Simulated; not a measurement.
CuNi5

Input

```
crystal:
  lattice:
    - [2.4987442, 0.0, 0.0]
    - [0.0, 2.4987442, 0.0]
    - [0.0, 0.0, 10.6177009]
  atoms:
    - { symbol: Cu, position: [0.5, 0.5, 0.5] }
    - { symbol: Ni, position: [0.0, 0.0, 0.672045], spin: 0.65 }
    - { symbol: Ni, position: [0.5, 0.5, 0.834971], spin: 0.78 }
    - { symbol: Ni, position: [0.0, 0.0, 0.0], spin: 0.8 }
    - { symbol: Ni, position: [0.5, 0.5, 0.165029], spin: 0.78 }
    - { symbol: Ni, position: [0.0, 0.0, 0.327955], spin: 0.65 }
basis:
  ecutwfc: 420
kpoints:
  mp_grid: { grid: [14, 14, 4] }
hamiltonian:
  xc: pbe
scf:
  occupations: { method: gaussian, width: 0.1 }
output:
  forces: true
  stress: true
  eigenvalues: true
  populations: true
  write_density: true
  write_potential: true
  elf: true
  volumetric_format: npy
magnetization:
  spin_polarized: true
relax:
  adjacent_minimum: "off"
  f_tol: 0.01
  max_steps: 80
  cell: { stress_tol: 0.05 }
```

Command:

```sh
dft run input.yaml --threads 4 --pin off --max-ram 8192MiB --backend cpu --events-out ev --progress --plain --runs-dir out
```

Below, planes, directions and counts refer to the conventional cell (a = 2.50 Å, b = 2.50 Å, c = 10.62 Å, α = 90.00°, β = 90.00°, γ = 90.00°).

Space group P4/mmm; a structure generated by program, which may or may not match a known phase; spin-polarised.

Theory: DFT PBE, scalar-relativistic, plane waves, PAW.

In a PAW calculation such maps are meaningful between the atoms, not at the nuclei.

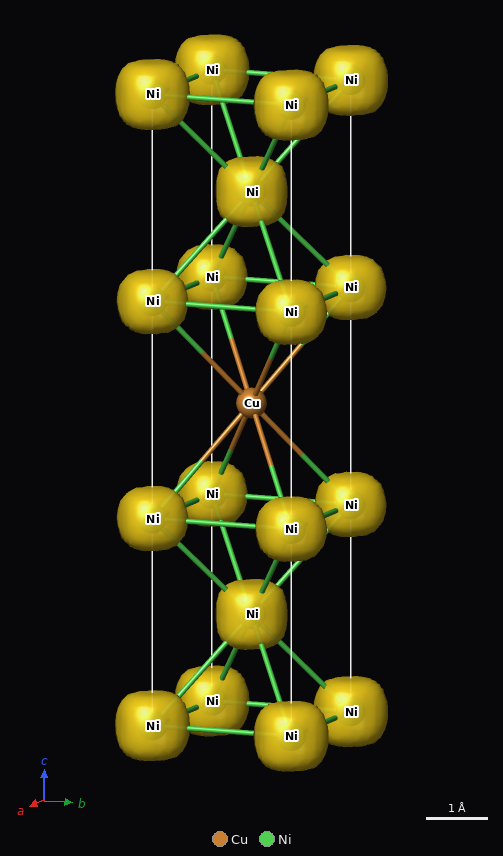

Figure 1. Isosurface of the magnetisation density (up minus down) at +0.15 e/Å³ (yellow), seen slightly off an axis. Sticks mark near contacts.

### Where is the spin, and how is it ordered?

The largest spin moments sit on Ni: +0.7 μB (×3) and +0.5 μB (×2) in one cell of 6 atoms: parallel main moments (a ferromagnetic arrangement) in this solution. The cell of the calculation (6 atoms) carries 2.9 μB of net spin moment.

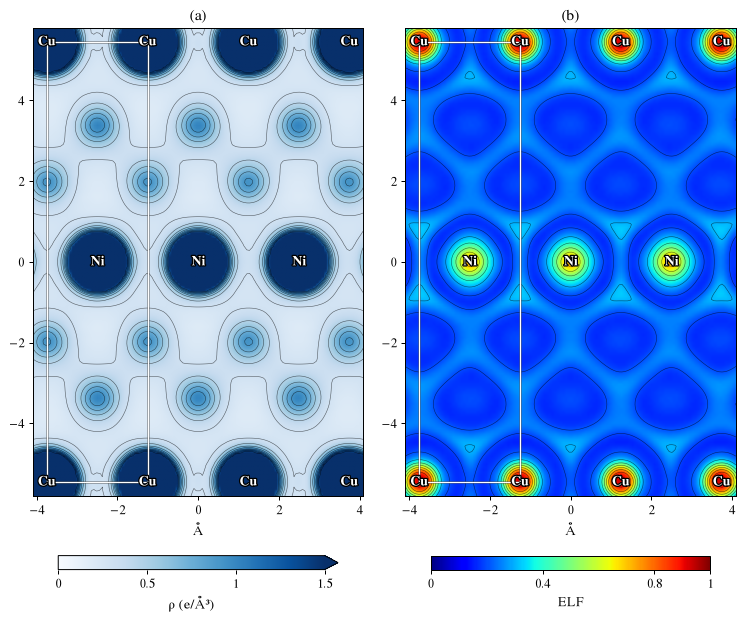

Figure 2. (a) valence electron density; (b) electron localisation function on the (101) plane of the conventional cell.

### Read the bonding off the picture.

Atoms in the plane: Cu and Ni.
Atoms just off the plane (Ni, 0.8 Å away) can leave unmarked features too.
Ni–Ni (2.50 Å): the density is about 0.31 e/Å³ at the midpoint; the ELF is about 0.25 at the midpoint (no shared electron pair shows on this line).
Cu–Cu (2.50 Å): the density is about 0.33 e/Å³ at the midpoint; the ELF is about 0.20 at the midpoint: no shared electron pair shows on this line.
Between the atoms the lowest density in this plane is 0.19 e/Å³.
The features right at Cu and Ni lie inside the PAW spheres, where the map follows smoothed inner orbitals and isn't to be read closely.

### Does the calculation make it a metal, or give it a gap?

It is gapless in this calculation (a metal or semimetal).

The PBE cell relaxation behind this (6 atoms in its input) took 80 s (wall time) on 4 threads of Arm Neoverse V1, with a peak memory of 1 GiB. The host was shared, and the program was a development build.
